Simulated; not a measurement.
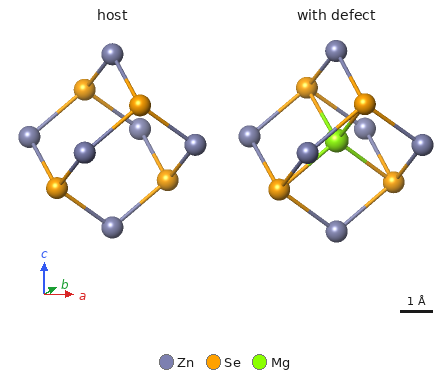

Left: perfect ZnSe. Right: the same region with one point defect, after relaxing the atoms in a supercell of 64 sites. Style: ball-and-stick. Shown: the atoms within 3.3 Å of one point, slightly off an axis.

Theory: DFT, PBEsol, PAW, plane waves. Set-up: plane-wave cutoff 420 eV; k-point mesh 1 × 1 × 1; mesh shifted by (0.25, 0.25, 0.25); no spin polarisation. Fermi-Dirac smearing of 0.01 eV. The axes drawn are those of the host's conventional cell.

**Which defect is it?**

An extra magnesium atom is put between the host's atoms (an interstitial).

The charge state of the cell is 0.

**How does the lattice respond?**

The Mg atom starts with 4 Se at 2.44 Å, 6 Zn at 2.81 to 2.82 Å around its place and ends with 4 Se at 2.54 Å, 6 Zn at 2.91 to 2.96 Å. Of the host's atoms, a zinc atom moves furthest from its site, by 0.17 Å.

The PBEsol relaxation behind this (65 atoms in its input) took 4.9 s of wall time on one NVIDIA GB200 GPU, with 8 threads of Arm Neoverse V2. The machine was shared, so the time is rough. The program was a development build.
